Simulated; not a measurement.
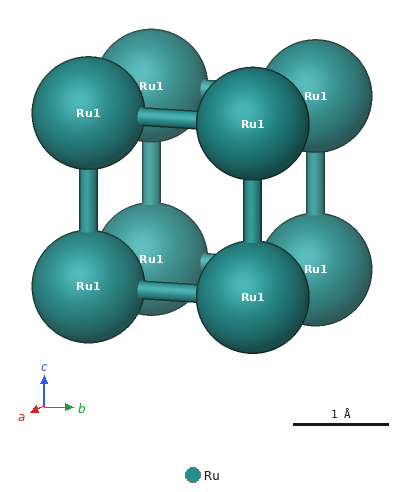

Figure 1. The structure as given in the input (ball-and-stick view of the cell of the calculation, seen slightly off an axis; atoms are numbered from 1 in the order of the input). Near neighbours in the crystal (not all of them lie inside the picture): Ru has 6 Ru at 1.85 Å.

# Two runs on Ru

System: Ru (Pm-3m, 1 atom in the cell).
Method of the first run: DFT, PBE, PAW with the program's default frozen-core files, scalar-relativistic, no spin polarisation.

Its volume is 0.40 times that of the source entry. Text and figures count atoms from 1; the logs count them from 0 in places.

## Input, the first run
```yaml
crystal:
  lattice:
    - [1.850944602, 0.0, 0.0]
    - [0.0, 1.850944602, 0.0]
    - [0.0, 0.0, 1.850944602]
  atoms:
    - { symbol: Ru, position: [0.0, 0.0, 0.0] }
kpoints:
  mp_grid: { grid: [15, 15, 15] }
  band_path:
    path:
      - [0.0, 0.0, 0.0]
      - [0.0, 0.5, 0.0]
      - [0.5, 0.5, 0.0]
      - [0.0, 0.0, 0.0]
      - [0.5, 0.5, 0.5]
      - [0.0, 0.5, 0.0]
      - [0.5, 0.5, 0.5]
      - [0.5, 0.5, 0.0]
    npoints: 8
scf:
  occupations: { method: fermi_dirac, width: 0.1 }
hamiltonian:
  xc: pbe
  pseudopotentials: { kind: paw }
output:
  forces: true
  stress: true
  eigenvalues: true
  populations: true
  dos: { projected: true, de: 0.2, e_range: [-14, 8] }
```

Launched with:
```bash
dft run input.yaml --threads 1 --pin off --max-ram 2048MiB --backend cpu --events-out ev --progress --plain --runs-dir out
```

Hardware: 1 thread of Intel Xeon (Granite Rapids), 64 GiB of memory available, shared host.

## Output, shortened to warnings, some set-up lines, iterations and results (the first run)
```
Basis set: ecut = 420 eV, 123 PW (Γ), exchange–correlation on 30×30×30 points (8 copies of the dense FFT grid, shifted against one another)
Symmetry: 48 space group operations
k-points: 120 of 3375
Initial density: superposition of atomic densities (neutral atoms: chi_scale 0, normalization atom), corrected by the library's trained network
[...]
SCF iter   1: F=—  HF=-5860.042625 eV  |F-HF|=—  |Δ(HF+E_count)|=         —  Δρ=4.13e-1  dr2=6.51e0  ethr=1.77e-3  ⟨swp⟩=6.0  Hψ=9699  notcnv=0
SCF iter   2: F=—  HF=-5857.198615 eV  |F-HF|=—  |Δ(HF+E_count)|=    2.84e0  Δρ=1.36e-1  dr2=3.76e-1  ethr=1.77e-3  ⟨swp⟩=3.2  Hψ=4307  notcnv=0  defer=12
SCF iter   3: F=—  HF=-5857.028197 eV  |F-HF|=—  |Δ(HF+E_count)|=   1.70e-1  Δρ=3.94e-2  dr2=2.41e-2  ethr=1.77e-3  ⟨swp⟩=2.5  Hψ=2716  notcnv=0  defer=12
SCF iter   4: F=—  HF=-5857.016044 eV  |F-HF|=—  |Δ(HF+E_count)|=   1.22e-2  Δρ=2.03e-3  dr2=5.87e-5  ethr=1.50e-4  ⟨swp⟩=2.2  Hψ=2555  notcnv=0  defer=12
SCF iter   5: F=—  HF=-5857.016133 eV  |F-HF|=—  |Δ(HF+E_count)|=   8.92e-5  Δρ=2.04e-4  dr2=1.32e-6  ethr=3.67e-7  ⟨swp⟩=2.1  Hψ=2430  notcnv=0  defer=12
SCF iter   6: F=-5857.016132 eV  HF=-5857.016132 eV  |F-HF|=6.37e-12  |Δ(HF+E_count)|=   4.36e-7  Δρ=1.29e-5  dr2=1.41e-9  ethr=6.25e-10  ⟨swp⟩=8.3  Hψ=8351  notcnv=0
SCF 1 converged in 6 iterations: F = -5857.016132 eV  dr2 = 1.41e-9
NSCF: frozen V_eff on 57 k-points
SCF converged after 6 iterations
Free energy (F): -5857.016132 eV
Harris-Foulkes:  -5857.016132 eV  (|F-HF|=6.37e-12)
Internal energy: -5857.004161 eV  (E = F + TS)
E sigma→0 (E₀):  -5857.010147 eV
Entropy (-TS):   -0.011972 eV (-11.972 meV/atom)
Fermi energy:    56.256345 eV
--- Per-component energies (eV) ---
  E_band       = 383.553278
  E_kinetic    = 590.406167
  E_local      = -555.223986  (includes V_loc(G=0)·N_el)
  E_nonlocal   = 380.511049
  E_hartree    = 236.416987
  E_xc         = -206.338070
  E_vxc        = -260.621154  (∫ρ·V_xc dr)
  E_paw        = -3477.419771  (= ΣΔE_a)
  E_vpaw       = -244.352152  (= ΣTr[D̂ρ^β])
  E_aug_tail   = -0.000255  (compensation charges beyond the density's cutoff)
  E_ewald      = -2825.356283
  E_smearing   = -0.011972  (= −TS)
  E_closure    = -0.000000  (closes the sum)
  Σ components = -5857.016132   (vs F -5857.016132, Δ=0.00e0)
--- Forces (eV/Å), atoms counted from 1 ---
  atom   1  Ru     0.00000000    -0.00000000    -0.00000000
  max |Σ_I F_I| component: 7.40e-32 eV/Å
--- Stress (GPa, compression-positive) ---
     1591.130491       0.000000       0.000000
        0.000000    1591.130491       0.000000
        0.000000       0.000000    1591.130491
  P = ⅓ Tr σ = 1591.1305 GPa (15911.305 kbar)
--- Löwdin populations: 1 site ---
  site symbol       q [e]
     0     Ru     15.8961
  spilling = 0.006496 (of n_electrons = 16.000000)
```

The input of the second run differs as follows (lines with − go, lines with + come):
```diff
-  pseudopotentials: { kind: paw }
+  pseudopotentials: { kind: all_electron, lapw: { basis_error: 0.001 } }
```

Predict how the results change.

The total energies belong to different models, so their difference says nothing on which is more stable or more accurate. The pressure goes from 1591.13 to 1588.87 GPa. The SCF takes 5 iterations against 6. The plane waves at Γ go from 123 to 203. The two runs start from different initial densities, which also moves the count.

## Output, shortened to warnings, some set-up lines, iterations and results (the second run)
```
Basis set: ecut = 576.9999479141582 eV, 203 PW (Γ), exchange–correlation at level 2
Symmetry: 48 space group operations
k-points: 120 of 3375
Initial density: superposition of atomic densities (chi_scale 0.1, normalization cell)
[...]
SCF iter   1: F=—  HF=-123273.555408 eV  |F-HF|=—  |Δ(HF+E_count)|=         —  Δρ=3.42e-2  dr2=4.61e-2  ethr=1.36e-4  ⟨swp⟩=3.0  Hψ=17727  notcnv=0
SCF iter   2: F=—  HF=-123273.519974 eV  |F-HF|=—  |Δ(HF+E_count)|=   3.54e-2  Δρ=1.87e-2  dr2=1.34e-2  ethr=1.36e-4  ⟨swp⟩=2.0  Hψ=7632  notcnv=0  defer=1
SCF iter   3: F=—  HF=-123273.514462 eV  |F-HF|=—  |Δ(HF+E_count)|=   5.51e-3  Δρ=4.84e-3  dr2=7.28e-4  ethr=2.14e-6  ⟨swp⟩=2.0  Hψ=12553  notcnv=0
SCF iter   4: F=—  HF=-123273.514293 eV  |F-HF|=—  |Δ(HF+E_count)|=         —  Δρ=4.54e-4  dr2=2.87e-6  ethr=2.14e-6  ⟨swp⟩=2.0  Hψ=7348  notcnv=0
SCF iter   5: F=-123273.514295 eV  HF=-123273.514295 eV  |F-HF|=7.05e-8  |Δ(HF+E_count)|=   2.21e-6  Δρ=6.76e-5  dr2=8.08e-8  ethr=8.44e-9  ⟨swp⟩=2.2  Hψ=7376  notcnv=0
SCF 1 converged in 5 iterations: F = -123273.514295 eV  dr2 = 8.08e-8
NSCF: frozen V_eff on 57 k-points
SCF converged after 5 iterations
Free energy (F): -123273.514295 eV
Harris-Foulkes:  -123273.514295 eV  (|F-HF|=7.05e-8)
Internal energy: -123273.502319 eV  (E = F + TS)
E sigma→0 (E₀):  -123273.508307 eV
Entropy (-TS):   -0.011976 eV (-11.976 meV/atom)
Fermi energy:    61.077299 eV
--- Per-component energies (eV) ---
  E_band       = -4920.306788
  E_kinetic    = 128377.044242
  E_xc         = -3669.235465
  E_electrostatic = -247981.311096  (all electrons and nuclei)
  E_smearing   = -0.011976  (= −TS)
  E_closure    = 0.000000  (closes the sum)
  E_atoms      = -123285.943890  (free atoms, spherical and without spin; not in F)
  Σ components = -123273.514295   (vs F -123273.514295, Δ=0.00e0)
  Basis errors (estimates in eV, not in F): energy 3.8e-4 per atom: plane waves 3.6e-4 (2.0e-4 summed), levels above the bands 2.9e-100, relativity 7.8e-8, radial functions 1.6e-5, core shells 3.8e-13; eigenvalues (radial functions only) 3.5e-6; not estimated: angular momenta, meshes, grids; target …
--- Forces (eV/Å), atoms counted from 1 ---
  atom   1  Ru    -0.00000000    -0.00000000    -0.00000000
  max |Σ_I F_I| component: 8.15e-30 eV/Å
--- Stress (GPa, compression-positive) ---
     1588.869391       0.000000       0.000000
        0.000000    1588.869391       0.000000
        0.000000       0.000000    1588.869391
  P = ⅓ Tr σ = 1588.8694 GPa (15888.694 kbar)
--- Löwdin populations: 1 site ---
  site symbol       q [e]
     0     Ru     43.8897
  spilling = 0.002508 (of n_electrons = 44.000000)
```

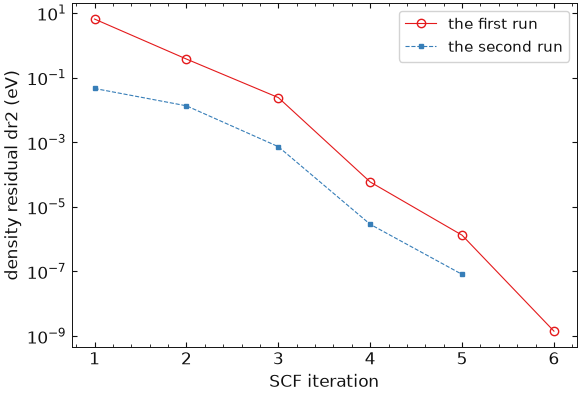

Figure 2. Convergence of the two runs: density residual dr2 against the SCF iteration. The first run takes 6 iterations in all, and the second run takes 5.

## The two runs side by side

```tsv
quantity	the first run	the second run
outcome	converged	converged
free energy per atom (eV)	−5857.0161	−123273.5143
energy per atom, smearing taken to zero (eV)	−5857.0101	−123273.5083
pressure (GPa)	1591.13	1588.87
largest force (eV/Å)	0.000	0.000
SCF iterations	6	5
irreducible k-points	120	120
plane waves at Γ	123	203
wall time (shared host)	0.86 s	7.5 s
```

For the first run: The cell is under a pressure of 1591 GPa at this level, so it is not at its volume of zero pressure. For the second run: The cell is under a pressure of 1589 GPa at this level, so it is not at its volume of zero pressure.
